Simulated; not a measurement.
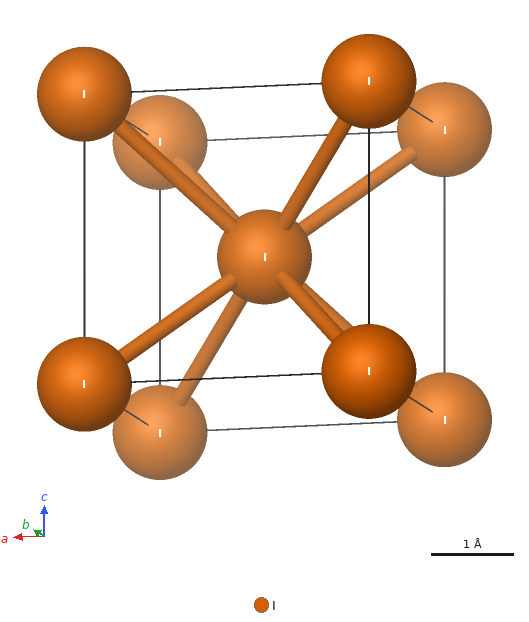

The structure as given in the input (ball-and-stick view of the cell 2 times as large as that of the calculation, set on its symmetry axes, seen at an oblique angle). Near neighbours in the crystal (not all of them lie inside the picture): I has 8 I at 3.13 Å.

# I: band-structure calculation

- system: I (Im-3m, 1 atom in the cell)
- method: DFT, PBE, all-electron LAPW, scalar-relativistic, no spin polarisation

Its volume is 0.65 times that of the source entry. It belongs to a series of runs on one base structure; here: volume scaled by 0.65, LAPW.

The input:
```yaml
crystal:
  lattice:
    - [-1.8043375014, 1.8043375014, 1.8043375014]
    - [1.8043375014, -1.8043375014, 1.8043375014]
    - [1.8043375014, 1.8043375014, -1.8043375014]
  atoms:
    - { symbol: I, position: [0.0, 0.0, 0.0] }
kpoints:
  mp_grid: { grid: [13, 13, 13] }
  band_path:
    path:
      - [0.0, 0.0, 0.0]
      - [0.5, -0.5, 0.5]
      - [0.0, 0.0, 0.5]
      - [0.0, 0.0, 0.0]
      - [0.25, 0.25, 0.25]
      - [0.5, -0.5, 0.5]
      - [0.25, 0.25, 0.25]
      - [0.0, 0.0, 0.5]
    npoints: 8
scf:
  occupations: { method: fermi_dirac, width: 0.1 }
hamiltonian:
  xc: pbe
  pseudopotentials: { kind: all_electron, lapw: { basis_error: 0.001 } }
output:
  forces: true
  stress: true
  eigenvalues: true
  populations: true
  dos: { projected: true, de: 0.2, e_range: [-14, 8] }
```

Run as:
```bash
dft run input.yaml --threads 1 --pin off --max-ram 2048MiB --backend cpu --events-out ev --progress --plain --runs-dir out
```

The program's output:
```
I: projections on atomic orbitals take those of the free atom 1s2 2s2 2p6 3s2 3p6 3d10 4s2 4p6 4d10 5s2 5p5, of charge +0.00 (hamiltonian.pseudopotentials.projection_atoms)
LAPW: plane waves up to 6.815 Å⁻¹, error target 1.0e-3 eV per atom; small_component_spin mean_spin; I in spheres of 1.563 Å, 25 of its electrons in bands, Dirac shells [] (how accurate: hamiltonian.pseudopotentials.lapw.basis_error, Limitations)
Engine: dft, aarch64-unknown-linux-gnu
Pseudopotentials: kind: all_electron
Pseudopotential: I, LAPW, valence charge 25, lapw/all_electron/scalar/gaussian/I, Koelling and Harmon's equation, gaussian nucleus
Functional definition: PBE
  parameter kappa = 0.804
  parameter beta = 0.06672455060314922
  exchange = pbe_x(kappa = kappa, mu = beta*pi^2/3)
  correlation = pbe_c(beta = beta)
Crystal: 1 atoms, lattice volume = 23.497 Å³
Basis set: ecut = 176.95393580631415 eV, 135 PW (Γ), exchange–correlation at level 2
Bands: 17, of which v1, the nominal top of the filled ones, is band 13 counted from 1 (12 counted from 0)
Symmetry: 48 space group operations
Space group: Im-3m (ITA 229), of the structure as read, at distance tolerance 2.9e-5 Å
k-points: 84 of 2197
Non-local potential: I, projectors of the file, none
Initial density: superposition of atomic densities (chi_scale 0.1, normalization cell)
Initial wavefunctions: plane waves of lowest kinetic energy (no species holds an atomic orbital)
Functional: x = pbe(κ = 0.804, μ = 0.2195149727645171), c = pbe(β = 0.06672455060314922)
iter 1 solved again at ethr=2.32e-5 eV; its pass at ethr=1.00e-1 eV (dr2=5.80e-3 eV) is discarded
SCF iter   1: F=—  HF=-193640.684307 eV  |F-HF|=—  |Δ(HF+E_count)|=         —  Δρ=5.84e-3  dr2=5.63e-3  ethr=2.32e-5  ⟨swp⟩=3.6  Hψ=10434  notcnv=0
preconditioner: auto → Kerker (q_TF=auto, 2.757 Å⁻¹)  [metal: Δε(μ)=0.054 eV  Ē_g=15.346 eV  σ=0.100 eV  W_gap=0.13  n_scr=12 (ndim 8)  ℏωp=20.3 eV  f_vac=0.000  D(μ)=0.85/eV (n_scr^D=12)]
SCF iter   2: F=—  HF=-193640.685235 eV  |F-HF|=—  |Δ(HF+E_count)|=   9.28e-4  Δρ=4.02e-3  dr2=2.82e-3  ethr=2.25e-5  ⟨swp⟩=2.0  Hψ=4052  notcnv=0
iter 3 solved again at ethr=5.73e-7 eV; its pass at ethr=1.13e-5 eV (dr2=1.43e-4 eV) is discarded
SCF iter   3: F=—  HF=-193640.686217 eV  |F-HF|=—  |Δ(HF+E_count)|=   9.83e-4  Δρ=7.65e-4  dr2=1.43e-4  ethr=5.73e-7  ⟨swp⟩=2.0  Hψ=6893  notcnv=0
SCF iter   4: F=—  HF=-193640.686286 eV  |F-HF|=—  |Δ(HF+E_count)|=   6.85e-5  Δρ=2.38e-4  dr2=1.70e-5  ethr=5.73e-7  ⟨swp⟩=2.0  Hψ=4052  notcnv=0
SCF iter   5: F=—  HF=-193640.686288 eV  |F-HF|=—  |Δ(HF+E_count)|=   2.34e-6  Δρ=1.16e-4  dr2=3.77e-6  ethr=6.80e-8  ⟨swp⟩=2.6  Hψ=4124  notcnv=0
SCF iter   6: F=—  HF=-193640.686289 eV  |F-HF|=—  |Δ(HF+E_count)|=   1.24e-6  Δρ=3.50e-5  dr2=3.37e-7  ethr=1.51e-8  ⟨swp⟩=2.0  Hψ=4052  notcnv=0
SCF iter   7: F=-193640.686290 eV  HF=-193640.686290 eV  |F-HF|=8.93e-9  |Δ(HF+E_count)|=   7.92e-8  Δρ=7.04e-6  dr2=5.84e-9  ethr=1.35e-9  ⟨swp⟩=2.0  Hψ=4052  notcnv=0
SCF 1 converged in 7 iterations: F = -193640.686290 eV  dr2 = 5.84e-9
NSCF: frozen V_eff on 57 k-points
SCF converged after 7 iterations
Free energy (F): -193640.686290 eV
Harris-Foulkes:  -193640.686290 eV  (|F-HF|=8.93e-9)
Internal energy: -193640.658067 eV  (E = F + TS)
E sigma→0 (E₀):  -193640.672178 eV
Entropy (-TS):   -0.028222 eV (-28.222 meV/atom)
Fermi energy:    17.804499 eV
--- Per-component energies (eV) ---
  E_band       = -1153.794663
  E_kinetic    = 204955.361796
  E_xc         = -4942.770991
  E_electrostatic = -393653.248872  (all electrons and nuclei)
  E_smearing   = -0.028222  (= −TS)
  E_closure    = 0.000000  (closes the sum)
  E_atoms      = -193640.378522  (free atoms, spherical and without spin; not in F)
  Σ components = -193640.686290   (vs F -193640.686290, Δ=0.00e0)
  Basis errors (estimates in eV, not in F): energy 2.9e-4 per atom: plane waves 2.8e-4 (1.4e-4 summed), levels above the bands 5.3e-50, relativity 1.9e-8, radial functions 1.2e-5, core shells 2.5e-11; eigenvalues (radial functions only) 4.6e-5; not estimated: angular momenta, meshes, grids; target (lapw.basis_error) 1.0e-3; muffin-tin radii I 1.563 Å
--- Forces (eV/Å), atoms counted from 1 ---
  atom   1  I     -0.00000000     0.00000000    -0.00000000
  max |Σ_I F_I| component: 1.81e-31 eV/Å
--- Stress (GPa, compression-positive) ---
       30.092671       0.000000      -0.000000
        0.000000      30.092671       0.000000
       -0.000000       0.000000      30.092671
  P = ⅓ Tr σ = 30.0927 GPa (300.927 kbar)
--- Band table (eV; the first three rows and the last of 84) ---
  k-point 0: bands = ["-158.4288", "-105.4268", "-105.4268", "-105.4268", "-28.2583", "-28.2583", "-28.2583", "-28.2322", "-28.2322", "0.7232", "19.7314", "19.7314", "19.7314", "27.8009", "27.8009", "27.8009", "28.2266"]
  k-point 1: bands = ["-158.4288", "-105.4269", "-105.4268", "-105.4268", "-28.2587", "-28.2572", "-28.2555", "-28.2327", "-28.2323", "0.8462", "18.9030", "19.4244", "19.6703", "27.0320", "27.0590", "28.3244", "28.8238"]
  k-point 2: bands = ["-158.4288", "-105.4270", "-105.4269", "-105.4268", "-28.2598", "-28.2543", "-28.2477", "-28.2340", "-28.2328", "1.2111", "17.0332", "18.7063", "19.4973", "25.6791", "26.0303", "28.5801", "29.1701"]
  k-point 83: bands = ["-158.4287", "-105.4275", "-105.4275", "-105.4275", "-28.2573", "-28.2570", "-28.2139", "-28.2139", "-28.2138", "6.6775", "12.9352", "13.0680", "13.0680", "19.8473", "20.1652", "33.8872", "35.3784"]
--- Löwdin populations: 1 site ---
  site symbol       q [e]
     0      I     52.8929
  spilling = 0.002020 (of n_electrons = 53.000000)
```

File dos.tsv:
```
# E-E_F[eV]	g_bin_mean(E)[states/eV]	N(E)
# format = dft-dos/2
# fermi_ev = 17.804499
# fermi_mp_grid = 13 13 13
# fermi_mp_shift = 0 0 0
# tetrahedron_fermi_ev = 17.757716
# g_bin_mean(E): the states in a bin one row spacing wide, centred on E, divided by that spacing. States that the method places at a single energy (under output.dos.method: tetrahedron, those of a tetrahedron whose four corners have one energy) are counted whole in the row whose bin holds that energy (on the edge of two bins, in the lower row). The sum of g_bin_mean over a run of rows, times the row spacing, is the number of states from half a spacing under the first of them to half a spacing over the last (a plain sum, not the trapezoid rule).
-14.000000	5.546428e-1	1.882097e1
-13.800000	6.627588e-1	1.894117e1
-13.600000	9.182769e-1	1.909438e1
-13.400000	9.746112e-1	1.929591e1
-13.200000	9.680608e-1	1.948254e1
-13.000000	7.561122e-1	1.967363e1
-12.800000	3.515272e-1	1.977178e1
-12.600000	2.595744e-1	1.983266e1
-12.400000	1.998641e-1	1.987787e1
-12.200000	1.548859e-1	1.991286e1
-12.000000	1.242155e-1	1.994087e1
-11.800000	9.267269e-2	1.996236e1
-11.600000	7.063269e-2	1.997852e1
-11.400000	4.890147e-2	1.999063e1
-11.200000	2.559500e-2	1.999786e1
-11.000000	0.000000e0	2.000000e1
-10.800000	0.000000e0	2.000000e1
-10.600000	0.000000e0	2.000000e1
-10.400000	0.000000e0	2.000000e1
-10.200000	0.000000e0	2.000000e1
-10.000000	0.000000e0	2.000000e1
-9.800000	0.000000e0	2.000000e1
-9.600000	0.000000e0	2.000000e1
-9.400000	0.000000e0	2.000000e1
-9.200000	0.000000e0	2.000000e1
-9.000000	0.000000e0	2.000000e1
-8.800000	0.000000e0	2.000000e1
-8.600000	0.000000e0	2.000000e1
-8.400000	0.000000e0	2.000000e1
-8.200000	0.000000e0	2.000000e1
-8.000000	8.213062e-2	2.000227e1
-7.800000	2.180381e-1	2.003565e1
-7.600000	3.454092e-1	2.009215e1
-7.400000	4.182933e-1	2.016883e1
-7.200000	5.122025e-1	2.026120e1
-7.000000	6.483435e-1	2.037605e1
-6.800000	9.597213e-1	2.053075e1
-6.600000	8.485969e-1	2.072474e1
-6.400000	7.574897e-1	2.088807e1
-6.200000	5.963203e-1	2.101959e1
-6.000000	5.064544e-1	2.112915e1
-5.800000	4.759736e-1	2.122667e1
-5.600000	5.095282e-1	2.132506e1
-5.400000	5.057935e-1	2.142552e1
-5.200000	5.092273e-1	2.152733e1
-5.000000	5.571710e-1	2.163196e1
-4.800000	6.117350e-1	2.175008e1
-4.600000	6.270691e-1	2.187471e1
-4.400000	6.398975e-1	2.200223e1
-4.200000	6.401503e-1	2.212840e1
-4.000000	6.298145e-1	2.225721e1
-3.800000	6.252714e-1	2.238226e1
-3.600000	6.380485e-1	2.250826e1
-3.400000	6.512175e-1	2.263701e1
-3.200000	6.708868e-1	2.277088e1
-3.000000	6.532858e-1	2.290181e1
-2.800000	6.589319e-1	2.303403e1
-2.600000	6.637055e-1	2.316509e1
-2.400000	6.866581e-1	2.330088e1
-2.200000	6.935541e-1	2.343830e1
-2.000000	7.201991e-1	2.358103e1
-1.800000	7.253567e-1	2.372322e1
-1.600000	7.244276e-1	2.387125e1
-1.400000	6.771868e-1	2.401044e1
-1.200000	6.451314e-1	2.414285e1
-1.000000	6.380471e-1	2.427028e1
-0.800000	6.788801e-1	2.440038e1
-0.600000	7.195402e-1	2.454139e1
-0.400000	7.745178e-1	2.468966e1
-0.200000	8.875109e-1	2.485356e1
0.000000	1.164788e0	2.505134e1
0.200000	1.144215e0	2.531178e1
0.400000	7.959081e-1	2.549378e1
0.600000	6.358249e-1	2.563454e1
0.800000	4.861800e-1	2.574699e1
1.000000	3.673731e-1	2.583035e1
1.200000	2.852651e-1	2.589576e1
1.400000	1.993476e-1	2.594440e1
1.600000	1.314636e-1	2.597637e1
1.800000	5.682250e-2	2.599517e1
2.000000	6.302229e-3	2.600000e1
2.200000	1.658672e-2	2.600228e1
2.400000	5.089864e-2	2.600868e1
2.600000	7.514583e-2	2.602300e1
2.800000	7.593276e-2	2.603675e1
3.000000	9.422199e-2	2.605368e1
3.200000	1.124620e-1	2.607451e1
3.400000	1.177598e-1	2.609788e1
3.600000	1.219063e-1	2.612168e1
3.800000	1.336173e-1	2.614703e1
4.000000	1.488733e-1	2.617523e1
4.200000	1.633518e-1	2.620658e1
4.400000	1.729703e-1	2.624024e1
4.600000	1.812754e-1	2.627582e1
4.800000	1.915426e-1	2.631285e1
5.000000	2.054901e-1	2.635255e1
5.200000	2.445754e-1	2.639622e1
5.400000	3.319243e-1	2.645291e1
5.600000	4.696592e-1	2.653108e1
5.800000	6.910342e-1	2.664447e1
6.000000	1.078829e0	2.682565e1
6.200000	8.625899e-1	2.703022e1
6.400000	7.746581e-1	2.718534e1
6.600000	8.572815e-1	2.734741e1
6.800000	8.619629e-1	2.752721e1
7.000000	7.236391e-1	2.768033e1
7.200000	7.561898e-1	2.782644e1
7.400000	9.170692e-1	2.798903e1
7.600000	1.198576e0	2.820250e1
7.800000	1.337831e0	2.845727e1
8.000000	1.469512e0	2.874220e1
```

File populations.tsv:
```
# site	symbol	l	j	q
# orbitals = lowdin
# n_electrons = 53.000000
# spilling = 0.002020
# projection_atom_I: 1s2 2s2 2p6 3s2 3p6 3d10 4s2 4p6 4d10 5s2 5p5
0	I	0_1S	-	2.000000
0	I	0_2S	-	1.999999
0	I	0_3S	-	1.999990
0	I	0_4S	-	1.999860
0	I	0_5S	-	1.987475
0	I	1_2P	-	6.000000
0	I	1_3P	-	5.999996
0	I	1_4P	-	5.999637
0	I	1_5P	-	4.906048
0	I	2_3D	-	10.000000
0	I	2_4D	-	9.999917
```

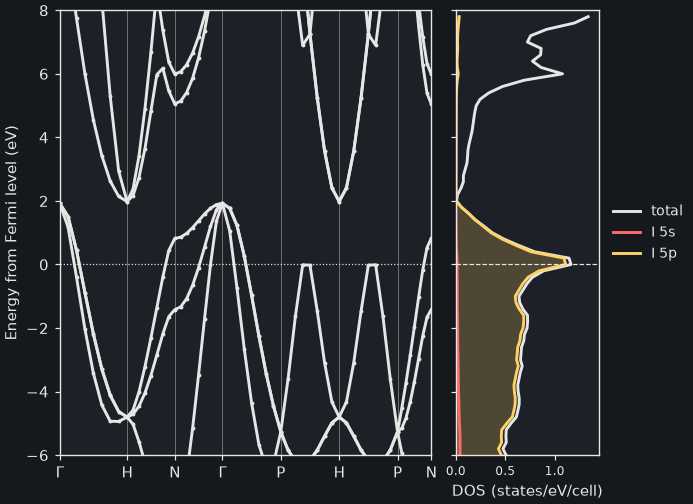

Band structure along Γ–H–N–Γ–P–H–P–N and density of states (projected on atomic shells), with energies from the Fermi level. Bands cross the Fermi level: a metal at this level of theory.

Summary:

```json
{"quantity": "outcome", "value": "converged"}
{"quantity": "space group (tolerance 0.01 Å)", "value": "Im-3m (229)"}
{"quantity": "electrons in bands", "value": "25"}
{"quantity": "free energy", "value": "−193640.6863 eV"}
{"quantity": "Fermi energy", "value": "17.804 eV"}
{"quantity": "pressure", "value": "30.09 GPa"}
{"quantity": "electronic character", "value": "metal"}
{"quantity": "largest force (length of the vector)", "value": "under 0.001 eV/Å"}
{"quantity": "hardware", "value": "1 thread of Arm Neoverse V1, 24 GiB of memory available, shared host"}
{"quantity": "wall time", "value": "6.8 s"}
{"quantity": "peak memory", "value": "0.25 GiB"}
```

The cell holds an odd number of electrons but the run has no spin polarisation. The cell is under a pressure of 30 GPa at this level, so it is not at its volume of zero pressure.
